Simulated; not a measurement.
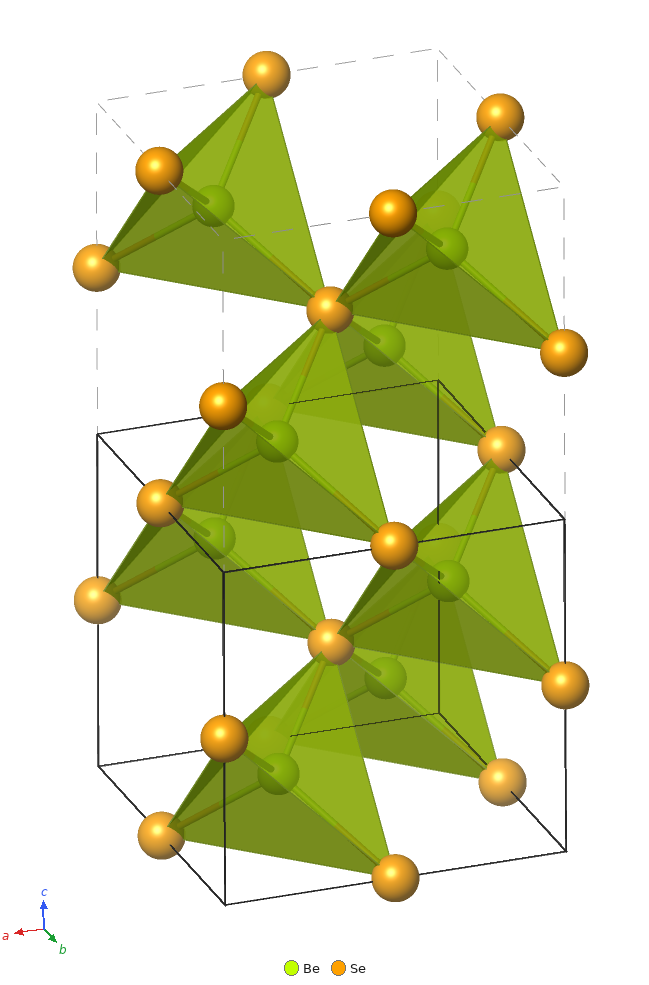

Structure drawing (polyhedral), viewed from a general direction. The drawing covers 1×1×2 cells, and the solid lines enclose one drawn cell (a repeat of the simulation cell).

BeSe, a = 5.19 Å, b = 5.19 Å, c = 5.19 Å, α = 90.53°, β = 90.53°, γ = 90.53°.

Run with DFT, r2SCAN, plane waves, PAW and these settings: 500 eV cutoff, k-points about 0.26 Å⁻¹ apart, no spin polarisation.

**Metal or not?**

An insulator at this level, with a gap of 3.09 eV, indirect; the smallest direct gap is 4.82 eV.

**What value of the electronic dielectric constant results?**

ε∞ averages 5.6.

Starting structure: a structure type filled with these elements by a generator (whether the compound takes this form wasn't checked). The cell was then strained or its atoms displaced on purpose. A calculation with the program used it as input.

Run time: the run behind this (2 atoms in its input) took 32 s on 2 threads of AMD EPYC 7R13 (Zen 3), with a peak memory of 0.97 GiB. The host was shared with other jobs. The program was a development build.
